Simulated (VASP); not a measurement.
Geometry relaxation of MgS

MgS (2 atoms in the cell), computed with DFT, plane waves, PAW, settings varied from a PBE run (VASP 6.6.1).

The structure was built on a prototype by a generator.

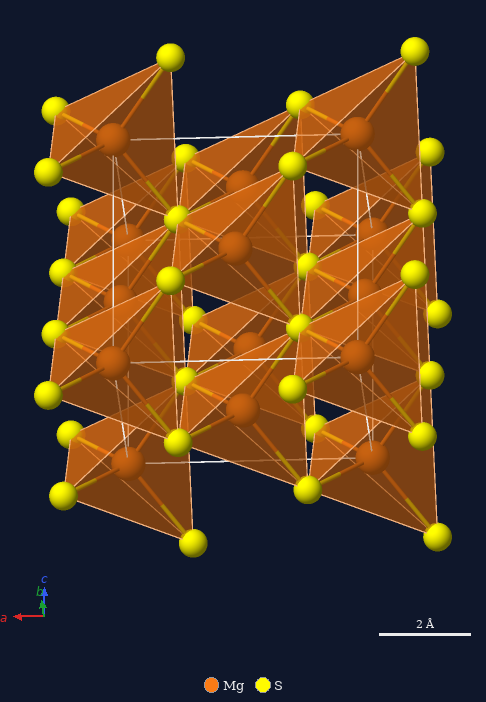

The structure as given in the input (polyhedral view of the cell 4 times as large as that of the calculation, set on its symmetry axes, seen at an oblique angle; polyhedra are completed across the faces of the cell).

### INCAR
```
ENCUT = 600.000000
SIGMA = 0.020000
EDIFFG = -5.00e-03
GGA = PE
PREC = Accurate
IBRION = 2
ISMEAR = -1
NBANDS = 11
NELM = 120
NSW = 40
LASPH = .TRUE.
LCHARG = .FALSE.
LWAVE = .FALSE.
LREAL = .FALSE.
EDIFF = 0.0001
ISIF = 7
```

### KPOINTS
```
KPOINTS created by Atomic Simulation Environment
0
Gamma
8 8 8
0 0 0
```

### POSCAR
```
Mg S
 1.0000000000000000
     0.0000000000000000    2.7085810529000001    2.7085810529000001
     2.7085810529000001    0.0000000000000000    2.7085810529000001
     2.7085810529000001    2.7085810529000001    0.0000000000000000
 Mg  S
   1   1
Cartesian
  0.0000000000000000  0.0000000000000000  0.0000000000000000
  1.3542905264500000  1.3542905264500000  1.3542905264500000
```

Launched with:
```bash
mpirun -np 1 vasp_std
```

### OSZICAR
```
N       E                     dE             d eps       ncg     rms          rms(c)
DAV:   1     0.274836337135E+02    0.27484E+02   -0.38177E+03   646   0.667E+02
DAV:   2    -0.700259575199E+01   -0.34486E+02   -0.32895E+02   769   0.107E+02
DAV:   3    -0.877342803354E+01   -0.17708E+01   -0.17680E+01   791   0.268E+01
DAV:   4    -0.878572669744E+01   -0.12299E-01   -0.12298E-01   720   0.260E+00
DAV:   5    -0.878586804565E+01   -0.14135E-03   -0.14135E-03   794   0.277E-01    0.442E+00
DAV:   6    -0.831159940629E+01    0.47427E+00   -0.10694E+00   677   0.405E+00    0.351E+00
DAV:   7    -0.826931417133E+01    0.42285E-01   -0.28883E-01   743   0.227E+00    0.273E+00
DAV:   8    -0.827583937944E+01   -0.65252E-02   -0.19827E-02   698   0.868E-01    0.149E+00
DAV:   9    -0.827515457713E+01    0.68480E-03   -0.21570E-03   692   0.241E-01    0.373E-01
DAV:  10    -0.827531159659E+01   -0.15702E-03   -0.41583E-04   716   0.100E-01    0.777E-02
DAV:  11    -0.827531557505E+01   -0.39785E-05   -0.46242E-05   579   0.293E-02
   1 F= -.82753156E+01 E0= -.82753156E+01  d E =-.827532E+01
       N       E                     dE             d eps       ncg     rms          rms(c)
DAV:   1    -0.958128498255E+01   -0.13060E+01   -0.19882E+01   668   0.204E+01    0.673E+00
DAV:   2    -0.855293562422E+01    0.10283E+01   -0.30370E+00   673   0.697E+00    0.242E+00
DAV:   3    -0.846083296345E+01    0.92103E-01   -0.54844E-01   749   0.312E+00    0.123E+00
DAV:   4    -0.845838628164E+01    0.24467E-02   -0.49198E-03   734   0.442E-01    0.103E+00
DAV:   5    -0.845580126168E+01    0.25850E-02   -0.28410E-03   725   0.320E-01    0.167E-01
DAV:   6    -0.845578531921E+01    0.15942E-04   -0.75243E-05   484   0.576E-02
   2 F= -.84557853E+01 E0= -.84557853E+01  d E =-.180470E+00
       N       E                     dE             d eps       ncg     rms          rms(c)
DAV:   1    -0.854352053252E+01   -0.87719E-01   -0.13005E+00   683   0.561E+00    0.211E+00
DAV:   2    -0.847872752991E+01    0.64793E-01   -0.17325E-01   682   0.165E+00    0.683E-01
DAV:   3    -0.847289737367E+01    0.58302E-02   -0.37616E-02   743   0.844E-01    0.629E-01
DAV:   4    -0.847282211156E+01    0.75262E-04   -0.29196E-04   716   0.111E-01
   3 F= -.84728221E+01 E0= -.84728221E+01  d E =-.197507E+00
       N       E                     dE             d eps       ncg     rms          rms(c)
DAV:   1    -0.847292068912E+01   -0.23315E-04   -0.50996E-03   686   0.364E-01    0.883E-02
DAV:   2    -0.847266119469E+01    0.25949E-03   -0.69796E-04   677   0.106E-01    0.474E-02
DAV:   3    -0.847263307299E+01    0.28122E-04   -0.13646E-04   346   0.517E-02
   4 F= -.84726331E+01 E0= -.84726331E+01  d E =-.197317E+00
       N       E                     dE             d eps       ncg     rms          rms(c)
DAV:   1    -0.847270186693E+01   -0.40672E-04   -0.11039E-03   704   0.167E-01    0.987E-02
DAV:   2    -0.847264890681E+01    0.52960E-04   -0.13784E-04   343   0.476E-02
   5 F= -.84726489E+01 E0= -.84726489E+01  d E =-.158338E-04
       N       E                     dE             d eps       ncg     rms          rms(c)
DAV:   1    -0.847302182753E+01   -0.31996E-03   -0.85885E-03   674   0.453E-01    0.173E-01
DAV:   2    -0.847255190133E+01    0.46993E-03   -0.12549E-03   685   0.141E-01    0.573E-02
DAV:   3    -0.847250950793E+01    0.42393E-04   -0.26876E-04   593   0.714E-02
   6 F= -.84725095E+01 E0= -.84725095E+01  d E =0.123565E-03
       N       E                     dE             d eps       ncg     rms          rms(c)
DAV:   1    -0.847286657873E+01   -0.31468E-03   -0.43306E-03   683   0.323E-01    0.156E-01
DAV:   2    -0.847265167985E+01    0.21490E-03   -0.60692E-04   656   0.981E-02    0.640E-02
DAV:   3    -0.847263418844E+01    0.17491E-04   -0.12823E-04   337   0.494E-02
   7 F= -.84726342E+01 E0= -.84726342E+01  d E =-.111545E-05
       N       E                     dE             d eps       ncg     rms          rms(c)
DAV:   1    -0.847264926841E+01    0.24114E-05   -0.13874E-04   325   0.537E-02    0.142E-02
DAV:   2    -0.847264284800E+01    0.64204E-05   -0.17363E-05   328   0.192E-02
   8 F= -.84726428E+01 E0= -.84726428E+01  d E =-.977501E-05
       N       E                     dE             d eps       ncg     rms          rms(c)
DAV:   1    -0.847265063656E+01   -0.13682E-05   -0.60177E-05   325   0.409E-02    0.105E-02
DAV:   2    -0.847264611626E+01    0.45203E-05   -0.11827E-05   328   0.150E-02
   9 F= -.84726461E+01 E0= -.84726461E+01  d E =-.130433E-04
       N       E                     dE             d eps       ncg     rms          rms(c)
DAV:   1    -0.847264744432E+01    0.31922E-05   -0.10204E-05   322   0.171E-02    0.540E-03
DAV:   2    -0.847264624633E+01    0.11980E-05   -0.25092E-06   328   0.694E-03
  10 F= -.84726462E+01 E0= -.84726462E+01  d E =-.131733E-04
```

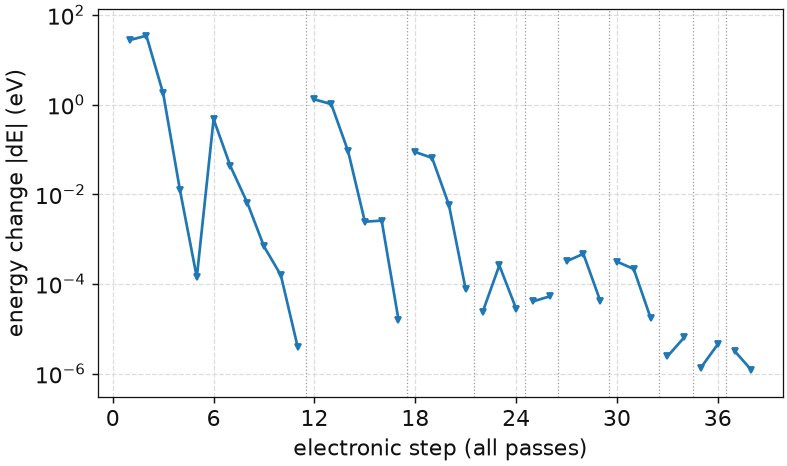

Convergence of the self-consistent field: energy change |dE| against the electronic step. Each stretch between dotted lines is the SCF of one geometry step of a relaxation. The 10 ionic steps take 2 to 11 electronic steps each. The density is held fixed in the first few steps, and dE rises again when its update begins.

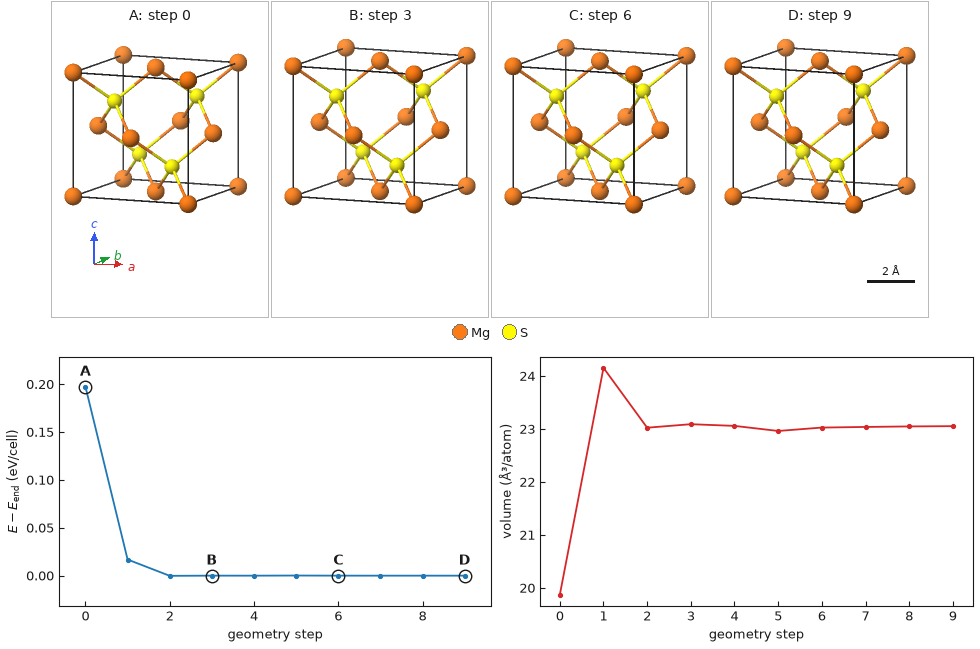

Frames of the relaxation (ball-and-stick view of the cell 4 times as large as that of the calculation, set on its symmetry axes, seen slightly off an axis) above the curves, on which the letters mark them (steps are counted from 0).

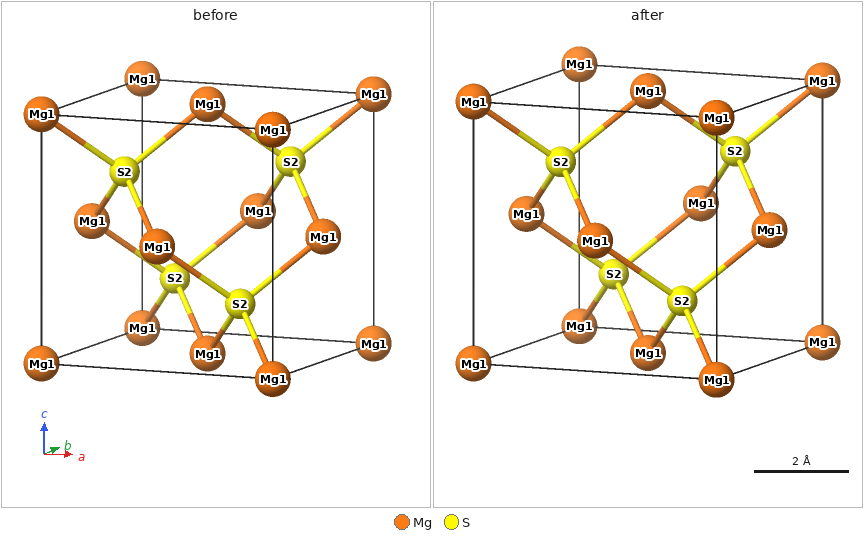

Before (left) and after (right) the relaxation, at one scale (ball-and-stick view of the cell 4 times as large as that of the calculation, set on its symmetry axes, seen slightly off an axis). The energy falls by 0.197 eV per cell of the calculation in 9 geometry steps. All forces vanish by symmetry, so only the cell relaxes. No atom moves by more than 0.005 Å relative to the cell. Cell: a = b = c 5.417 → 5.692 Å (+5.1 %). Volume +16.0 %. Distances before and after: Mg1–S2 2.346 → 2.465 Å. The space group stays F-43m (No. 216). (Atoms are counted from 1 in the order of the input.)

### Parts of OUTCAR
```
k-points           NKPTS =     29   k-points in BZ     NKDIM =     29   number of bands    NBANDS=     11

   NELECT =       8.0000    total number of electrons

   dimension x,y,z NGX =    32 NGY =   32 NGZ =   32
   dimension x,y,z NGXF=    64 NGYF=   64 NGZF=   64

  energy-cutoff  :      600.00
  volume of cell :       46.11
      direct lattice vectors                 reciprocal lattice vectors
     0.000000000  2.846083926  2.846083926    -0.175679992  0.175679992  0.175679992
     2.846083926  0.000000000  2.846083926     0.175679992 -0.175679992  0.175679992
     2.846083926  2.846083926  0.000000000     0.175679992  0.175679992 -0.175679992

 k-points in reciprocal lattice and weights: KPOINTS created by Atomic Simulation Env
   0.00000000  0.00000000  0.00000000       0.002
   0.12500000  0.00000000  0.00000000       0.016
   0.25000000  0.00000000  0.00000000       0.016
   0.37500000  0.00000000  0.00000000       0.016
   0.50000000  0.00000000  0.00000000       0.008
   0.12500000  0.12500000  0.00000000       0.012
   0.25000000  0.12500000  0.00000000       0.047
   0.37500000  0.12500000  0.00000000       0.047
   0.50000000  0.12500000  0.00000000       0.047
  -0.37500000  0.12500000  0.00000000       0.047
  -0.25000000  0.12500000  0.00000000       0.047
  -0.12500000  0.12500000  0.00000000       0.023
   0.25000000  0.25000000  0.00000000       0.012
   0.37500000  0.25000000  0.00000000       0.047
   0.50000000  0.25000000  0.00000000       0.047
  -0.37500000  0.25000000  0.00000000       0.047
  -0.25000000  0.25000000  0.00000000       0.023
   0.37500000  0.37500000  0.00000000       0.012
   0.50000000  0.37500000  0.00000000       0.047
  -0.37500000  0.37500000  0.00000000       0.023
   0.50000000  0.50000000  0.00000000       0.006
   0.37500000  0.25000000  0.12500000       0.047
   0.50000000  0.25000000  0.12500000       0.094
  -0.37500000  0.25000000  0.12500000       0.047
   0.50000000  0.37500000  0.12500000       0.047
  -0.37500000  0.37500000  0.12500000       0.094
  -0.25000000  0.37500000  0.12500000       0.047
  -0.37500000  0.50000000  0.12500000       0.023
  -0.25000000  0.50000000  0.25000000       0.012

 E-fermi :   1.3696

 k-point     1 :       0.0000    0.0000    0.0000
  band No.  band energies     occupation
      1     -10.2515      2.00000
      2       0.9635      2.00000
      3       0.9635      2.00000
      4       0.9635      2.00000
      5       4.3423      0.00000
      6       8.8723      0.00000
      7       8.8723      0.00000
      8       8.8723      0.00000
      9      11.7612      0.00000
     10      11.7612      0.00000
     11      14.5539      0.00000

 k-point     2 :       0.1250    0.0000    0.0000
  band No.  band energies     occupation
      1     -10.1670      2.00000
      2       0.2925      2.00000
      3       0.9113      2.00000
      4       0.9113      2.00000
      5       4.9982      0.00000
      6       8.6775      0.00000
      7       9.0468      0.00000
      8       9.0468      0.00000
      9      11.3076      0.00000
     10      11.3076      0.00000
     11      14.0041      0.00000

 k-point     3 :       0.2500    0.0000    0.0000
  band No.  band energies     occupation
      1      -9.9484      2.00000
      2      -0.8583      2.00000
      3       0.7931      2.00000
      4       0.7931      2.00000
      5       5.8576      0.00000
      6       8.6900      0.00000
      7       9.0896      0.00000
      8       9.0896      0.00000
      9      11.3517      0.00000
     10      11.3517      0.00000
     11      13.1414      0.00000

 k-point     4 :       0.3750    0.0000    0.0000
  band No.  band energies     occupation
      1      -9.7049      2.00000
      2      -1.7650      2.00000
      3       0.6846      2.00000
      4       0.6846      2.00000
      5       6.0476      0.00000
      6       8.7456      0.00000
      7       8.7456      0.00000
      8       9.2435      0.00000
      9      12.6282      0.00000
     10      12.6282      0.00000
     11      13.1193      0.00000

 k-point     5 :       0.5000    0.0000    0.0000
  band No.  band energies     occupation
      1      -9.5948      2.00000
      2      -2.1083      2.00000
      3       0.6422      2.00000
      4       0.6422      2.00000
      5       6.0206      0.00000
      6       8.5790      0.00000
      7       8.5790      0.00000
      8       9.4925      0.00000
      9      13.7282      0.00000
     10      14.0752      0.00000
     11      14.0752      0.00000

 [... the levels of 23 k-points are left out ...]

 k-point    29 :      -0.2500    0.5000    0.2500
  band No.  band energies     occupation
      1      -9.3746      2.00000
      2      -1.3002      2.00000
      3      -0.8248      2.00000
      4      -0.3309      2.00000
      5       6.4891      0.00000
      6       8.7771      0.00000
      7       9.1441      0.00000
      8       9.4409      0.00000
      9      13.4492      0.00000
     10      14.6387      0.00000
     11      14.7286      0.00000

  Total        0.0085411      0.0085411      0.0085411     -0.0000000      0.0000000     -0.0000000
  in kB        0.2967931      0.2967931      0.2967931     -0.0000000      0.0000000     -0.0000000
  external PRESSURE =       0.2967931 kB  Pullay stress =       0.0000000 kB

 POSITION                                       TOTAL-FORCE (eV/Angst)
 -----------------------------------------------------------------------------------
      0.00000      0.00000      0.00000        -0.000000     -0.000000     -0.000000
      1.42304      1.42304      1.42304         0.000000      0.000000      0.000000
 -----------------------------------------------------------------------------------
    total drift:                               -0.000000     -0.000000     -0.000000

  FREE ENERGIE OF THE ION-ELECTRON SYSTEM (eV)
  ---------------------------------------------------
  free  energy   TOTEN  =        -8.4726462463 eV

  energy  without entropy=       -8.4726462463  energy(sigma->0) =       -8.47264625
```

### CONTCAR
```
Mg S
   1.00000000000000
     0.0000000000000000    2.8460839257778527    2.8460839257778527
     2.8460839257778527    0.0000000000000000    2.8460839257778527
     2.8460839257778527    2.8460839257778527    0.0000000000000000
  Mg              S
     1     1
Direct
     0.0000000000000000    0.0000000000000000    0.0000000000000000
     0.2500000000000000    0.2500000000000000    0.2500000000000000

  0.00000000E+00  0.00000000E+00  0.00000000E+00
  0.00000000E+00  0.00000000E+00  0.00000000E+00
```

### Trajectory as extended XYZ (Å, eV, eV/Å), 10 frames, from step=None to step=None
```
2
Lattice="0.0000 2.7086 2.7086 2.7086 0.0000 2.7086 2.7086 2.7086 0.0000" Properties=species:S:1:pos:R:3:forces:R:3 step=None energy=-8.27532
Mg    0.0000    0.0000    0.0000    0.0000   0.0000   0.0000
S     1.3543    1.3543    1.3543    0.0000   0.0000   0.0000
2
Lattice="0.0000 2.8907 2.8907 2.8907 0.0000 2.8907 2.8907 2.8907 0.0000" Properties=species:S:1:pos:R:3:forces:R:3 step=None energy=-8.45579
Mg    0.0000    0.0000    0.0000    0.0000   0.0000   0.0000
S     1.4453    1.4453    1.4453    0.0000   0.0000   0.0000
2
Lattice="0.0000 2.8449 2.8449 2.8449 0.0000 2.8449 2.8449 2.8449 0.0000" Properties=species:S:1:pos:R:3:forces:R:3 step=None energy=-8.47282
Mg    0.0000    0.0000    0.0000    0.0000   0.0000   0.0000
S     1.4224    1.4224    1.4224    0.0000   0.0000   0.0000
2
Lattice="0.0000 2.8476 2.8476 2.8476 0.0000 2.8476 2.8476 2.8476 0.0000" Properties=species:S:1:pos:R:3:forces:R:3 step=None energy=-8.47263
Mg    0.0000    0.0000    0.0000    0.0000   0.0000   0.0000
S     1.4238    1.4238    1.4238    0.0000   0.0000   0.0000
2
Lattice="0.0000 2.8463 2.8463 2.8463 0.0000 2.8463 2.8463 2.8463 0.0000" Properties=species:S:1:pos:R:3:forces:R:3 step=None energy=-8.47265
Mg    0.0000    0.0000    0.0000    0.0000   0.0000   0.0000
S     1.4231    1.4231    1.4231    0.0000   0.0000   0.0000
2
Lattice="0.0000 2.8423 2.8423 2.8423 0.0000 2.8423 2.8423 2.8423 0.0000" Properties=species:S:1:pos:R:3:forces:R:3 step=None energy=-8.47251
Mg    0.0000    0.0000    0.0000    0.0000   0.0000   0.0000
S     1.4212    1.4212    1.4212    0.0000   0.0000   0.0000
2
Lattice="0.0000 2.8450 2.8450 2.8450 0.0000 2.8450 2.8450 2.8450 0.0000" Properties=species:S:1:pos:R:3:forces:R:3 step=None energy=-8.47263
Mg    0.0000    0.0000    0.0000    0.0000   0.0000   0.0000
S     1.4225    1.4225    1.4225    0.0000   0.0000   0.0000
2
Lattice="0.0000 2.8455 2.8455 2.8455 0.0000 2.8455 2.8455 2.8455 0.0000" Properties=species:S:1:pos:R:3:forces:R:3 step=None energy=-8.47264
Mg    0.0000    0.0000    0.0000    0.0000   0.0000   0.0000
S     1.4227    1.4227    1.4227    0.0000   0.0000   0.0000
2
Lattice="0.0000 2.8459 2.8459 2.8459 0.0000 2.8459 2.8459 2.8459 0.0000" Properties=species:S:1:pos:R:3:forces:R:3 step=None energy=-8.47265
Mg    0.0000    0.0000    0.0000    0.0000   0.0000   0.0000
S     1.4229    1.4229    1.4229    0.0000   0.0000   0.0000
2
Lattice="0.0000 2.8461 2.8461 2.8461 0.0000 2.8461 2.8461 2.8461 0.0000" Properties=species:S:1:pos:R:3:forces:R:3 step=None energy=-8.47265
Mg    0.0000    0.0000    0.0000    0.0000   0.0000   0.0000
S     1.4230    1.4230    1.4230    0.0000   0.0000   0.0000
```

### Summary

- outcome: converged
- space group (tolerance 0.01 Å): F-43m (216)
- electrons treated: 8
- free energy: −8.4726 eV
- Fermi energy: 1.370 eV
- pressure: 0.03 GPa
- final volume: 46.11 Å³
- largest force (length of the vector) at the end: under 0.001 eV/Å
- final cell: a = 4.025 Å, b = 4.025 Å, c = 4.025 Å, α = 60.00°, β = 60.00°, γ = 60.00°
- hardware: 1 CPU thread, shared host
- wall time: 19 s
- peak memory: 0.19 GiB

Settings noted for this run: EDIFF = 0.0001; ISIF = 7. These settings are looser than, or depart from, a standard set-up, so the numbers are not reference values for this system. The volume changed by more than 5 % on the plane waves of the start, so the result carries a basis error; a second relaxation from the end is advised.

Hardware used: one MPI rank of Intel Xeon 6975P-C. The machine was shared with other jobs.
